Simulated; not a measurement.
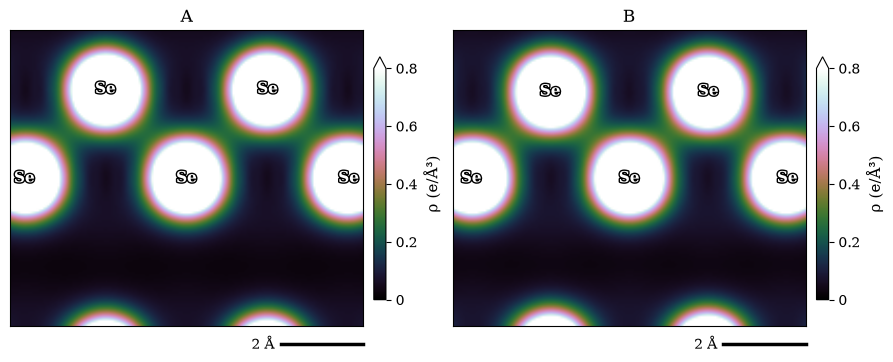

Se. The valence charge density (pseudo) of two cells that differ in size, on the (110) plane of each (indices in the axes of the calculation cell), at one length scale and on one colour scale; one has 22.1 and the other 23.8 Å³ an atom.

The calculation used DFT, r2SCAN, plane waves (500 eV) with PAW, scalar-relativistic.

The density is the valence pseudo-density of a PAW calculation; it isn't the true density close to the nuclei.

Question: Which is the denser cell? Describe the effect of the change.

Answer: Panel B is the smaller cell, by 7 % in volume. From the larger cell to the smaller, the shortest Se–Se contact goes from 2.92 to 2.85 Å, and the density at its midpoint from 0.26 to 0.29 e/Å³.

Of two timed runs behind this (inputs of 2 atoms), the shorter took 14 s of wall time and the longer 31 s, on one thread of Intel Xeon Platinum 8259CL (Skylake/Cascade Lake). The hosts were shared, and the program was a development build.
